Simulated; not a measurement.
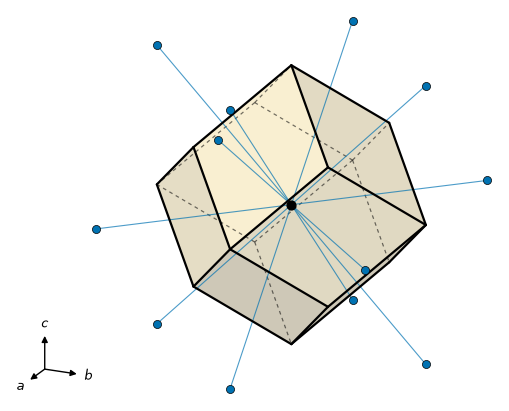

The Wigner–Seitz cell of the crystal's lattice, with lines to the lattice points that define its faces. Crystal: ZnO, the input geometry of an electronic-structure calculation (not necessarily at equilibrium); the starting structure was generated, so it need not be a known form of this composition. All values are computed from the atomic coordinates in the standard setting (tolerance 0.002 Å).

a = 4.553 Å, b = 4.553 Å, c = 4.553 Å, α = 90.00°, β = 90.00°, γ = 90.00°; space group F-43m, No. 216.

Q: Which of Fedorov's five parallelohedra is it?

A: A rhombic dodecahedron: 12 faces (12 with 4 edges), 24 edges, 14 vertices. Its volume is that of the primitive cell, 23.6 Å³.

Q: Which lattice vectors do the faces bisect?

A:
```csv
example,length (Å),faces,edges of each,area (Å²)
1/2 a + 1/2 b,3.22,12,4,3.7
```

Cost: the r2SCAN single point behind this (2 atoms in its input) took 1.2 s of wall time on 4 threads (processor not recorded). The program was a development build.
